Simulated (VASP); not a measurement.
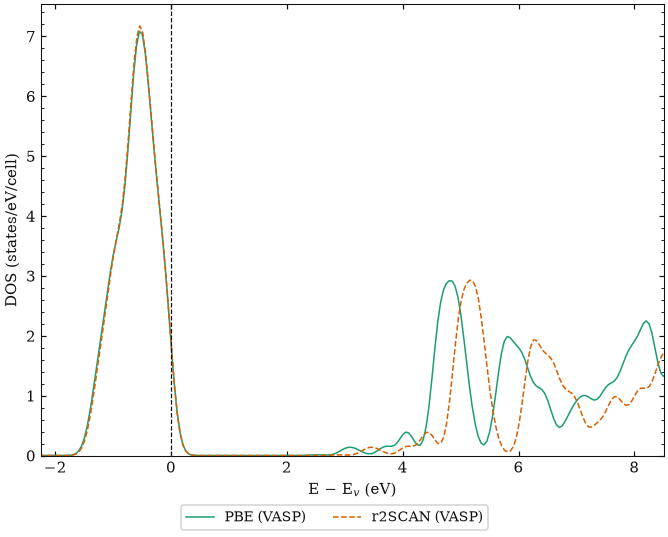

Total densities of states of SrO, space group I-4m2 (No. 119), 2 atoms in the cell, zincblende type, uniaxial (z) strain +0.3%, by two methods on the same cell. The curves are built from the levels of the k mesh with Gaussians 0.3 eV wide, which also blur the band edges. Each is counted from its own valence-band top.

**How do the methods compare?**

PBE (VASP) gives a gap of 2.51 eV and r2SCAN (VASP) gives a gap of 2.89 eV.

Settings. PBE (VASP): DFT, PBE, plane waves, PAW, 8×8×8 k mesh, 520 eV cutoff (VASP). r2SCAN (VASP): DFT, r2SCAN, plane waves, PAW, 8×8×8 k mesh, 520 eV cutoff (VASP).
